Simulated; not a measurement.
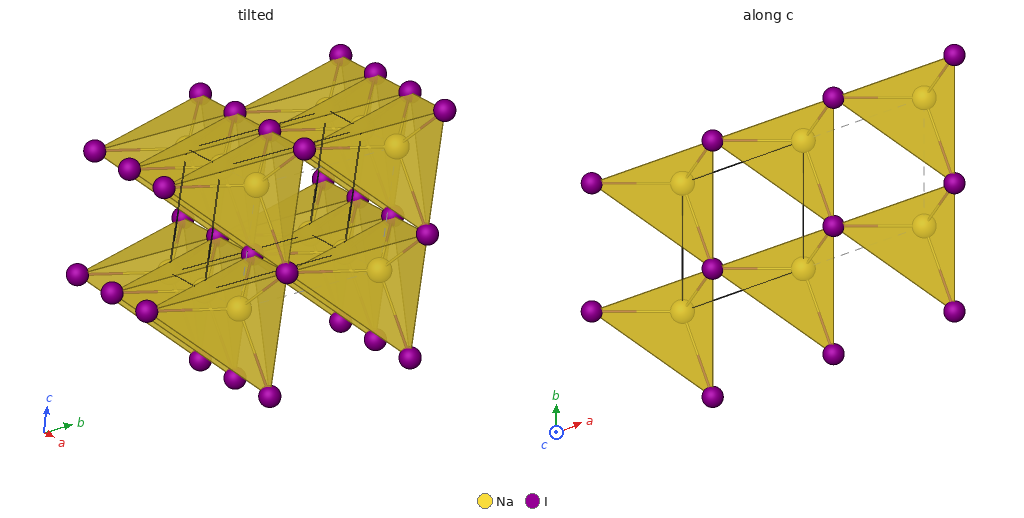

An orthographic polyhedral view of the structure, slightly off an axis and along the c axis. Solid lines give the simulation cell, repeated here 2×1×1 times. Some neighbours outside the box are added.

The calculation's input:
```yaml
crystal:
  lattice:
    - [0.0, 3.5431917333, 3.5431917333]
    - [3.5431917333, 0.0, 3.5431917333]
    - [3.5431917333, 3.5431917333, 0.0]
  atoms:
    - { symbol: Na, position: [0.0, 0.0, 0.0] }
    - { symbol: I, position: [0.25, 0.25, 0.25] }
kpoints:
  mp_grid: { grid: [4, 4, 4] }
hamiltonian:
  xc: hse06
scf:
  occupations: { method: fixed }
gw:
  n_empty_bands: 487
  ecut_chi: 180
  qp_bands: [v2, c2]
  qp_kpoints: band_edges
  screening: { model: contour_deformation }
```

Method used: unnamed code, G0W0 on HSE06, plane waves, PAW. It ran with a cutoff energy of 420 eV, a 4×4×4 mesh of k-points, no spin polarisation.

**What is the electronic character?**

An insulator with a GW gap of 6.64 eV on the k-mesh; by the Kohn–Sham levels that the GW step starts from, with a gap of 4.81 eV, direct.

The structure comes from a structure type filled with these elements by a generator (whether the compound takes this form wasn't checked). Earlier steps of the study may have refined or changed the cell and positions. It was run through an electronic-structure code as a DFT input.

Timing: the run behind this (2 atoms in its input) needed 23 s (wall time) on one NVIDIA H100 GPU, with 2 threads of AMD EPYC 7R13 (Zen 3). The host was shared, so the time is rough. The program was a development build.
